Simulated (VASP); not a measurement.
System: rocksalt CaSe, space group Fm-3m (No. 225), 2 atoms in the primitive cell.

```xyz
2
Lattice="0.0000 2.9601 2.9601 2.9601 0.0000 2.9601 2.9601 2.9601 0.0000" Properties=species:S:1:pos:R:3 pbc="T T T"
Ca    0.0000    0.0000    0.0000
Se    2.9601    2.9601    2.9601
```

Method: HSE06, VASP PAW PBE potentials, release 64 (Ca_sv, Se), no spin polarisation, no spin-orbit coupling, 6×6×6 k mesh, 520 eV cutoff (VASP).

What does the calculation give for the electronic structure? The path is Γ–X–W–K–Γ–L–U–W–L–K|U–X.

A wide-gap semiconductor or insulator. The gap along this path is 3.01 eV and indirect, from the valence-band top at Γ to the conduction-band bottom at X; the smallest direct gap is 4.05 eV, at X. Three bands meet at the valence-band top at Γ: it is triply degenerate (spin aside). The direct gaps are 5.56 eV at K, 5.56 eV at U and 4.05 eV at X.

The PAW data sets were made with another functional. Spin-orbit coupling is left out, which matters for Se. The k mesh is thin for exact exchange.

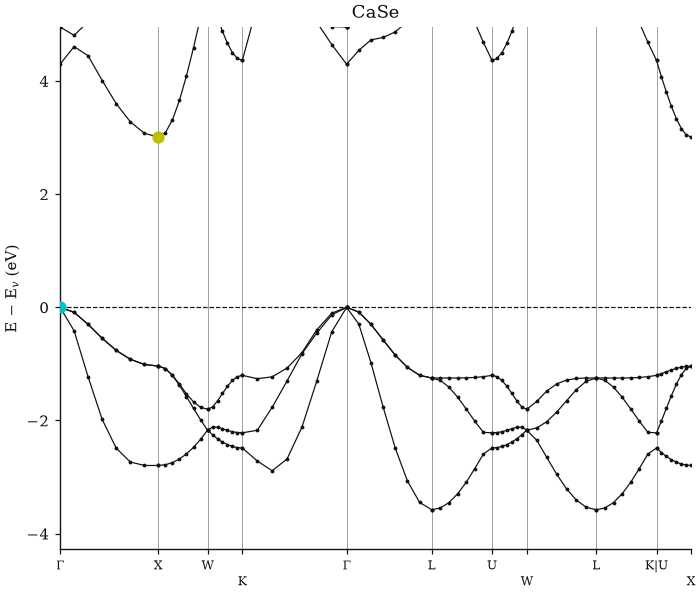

Band structure. Energies are counted from the top of the valence band.

Timing: the HSE06 band structure behind this (2 atoms in its input) took 10 min (wall time) on 4 MPI ranks of AMD EPYC 9R45 (Zen 5). Launch command: `mpirun -np 4 vasp_std > vasp.out`. The host was shared with other jobs, which can slow a run.
